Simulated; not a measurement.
Run report: CuCl, Wannier-function calculation

System: CuCl (F-43m, 2 atoms in the cell).
Method: DFT, PBE, plane waves, PAW.

The structure was built on a prototype by a generator. The geometry comes from this level: r2SCAN.

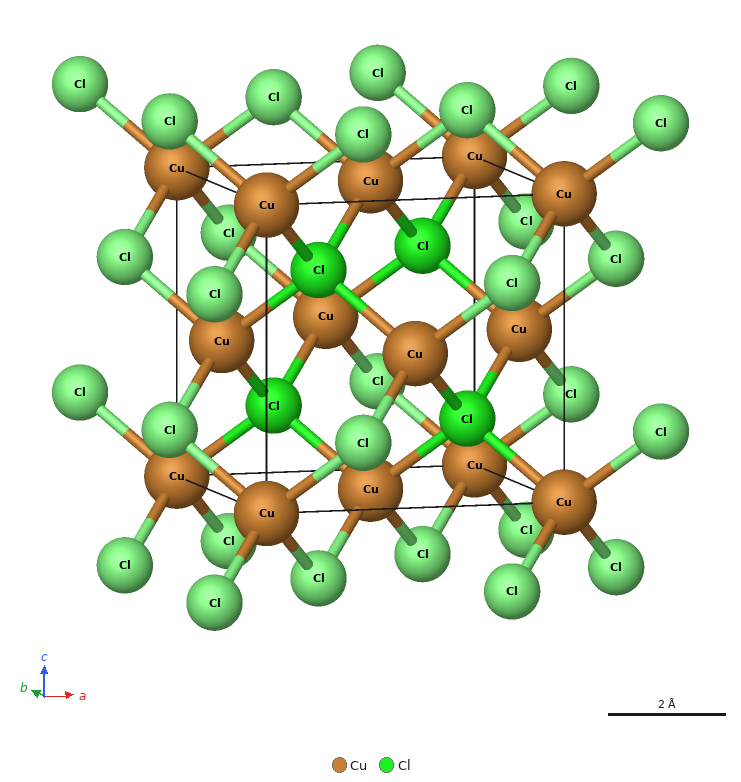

The structure as given in the input (ball-and-stick view of the cell 4 times as large as that of the calculation, set on its symmetry axes, seen slightly off an axis; neighbours outside the cell are drawn fainter). An atom can appear more than once, as a periodic image.

## The input
```yaml
crystal:
  lattice:
    - [0.0, 2.6787561796, 2.6787561796]
    - [2.6787561796, 0.0, 2.6787561796]
    - [2.6787561796, 2.6787561796, 0.0]
  atoms:
    - { symbol: Cu, position: [0.0, 0.0, 0.0] }
    - { symbol: Cl, position: [0.25, 0.25, 0.25] }
kpoints:
  mp_grid: { grid: [6, 6, 6] }
  band_path:
    path:
      - [[0.0, 0.0, 0.0], [-0.5, -0.5, 1.135361107581e-34], [-0.375, -0.375, 0.25]]
      - [[-0.375, -1.639749954353e-17, 0.375], [0.0, 0.0, 0.0], [-1.093166636235e-17, -1.093166636235e-17, 0.5], [-0.5, -0.25, 0.25], [-0.5, -0.5, 1.135361107581e-34]]
    npoints: 10
hamiltonian:
  xc: pbe
scf:
  occupations: { method: fixed }
  n_extra_bands: 6
output:
  forces: false
  stress: false
  eigenvalues: true
  wannier:
    kmesh: [6, 6, 6]
    projections: [{ species: Cl, l: p, shell: 3 }]
    minimise: true
    write_hr: true
    conv_tol: 1.0e-08
    max_iter: 1000
    disentanglement: { window: [14.38, -0.22] }
```

Launch command:
```bash
dft run input.yaml --threads 4 --pin off --max-ram 3686MiB --backend cpu --events-out ev --progress --plain --runs-dir out
```

## The program's output
```
Error: invalid value for `output.wannier.disentanglement.window`: [14.38, -0.22] eV must be finite with min < max
```

## Outcome

```tsv
quantity	value
outcome	refused by the program
space group (tolerance 0.01 Å)	F-43m (216)
hardware	4 threads of Arm Neoverse V2, 24 GiB of memory available, shared host
```

Some settings of this run were drawn to be unusual or wrong. The program refused the input: “invalid value for `output.wannier.disentanglement.window`: [14.38, -0.22] eV must be finite with min < max”

Run time: the run behind this (2 atoms in its input) lasted 0.04 s of wall time on 4 threads of Arm Neoverse V2. The machine was shared, and the program was a development build.
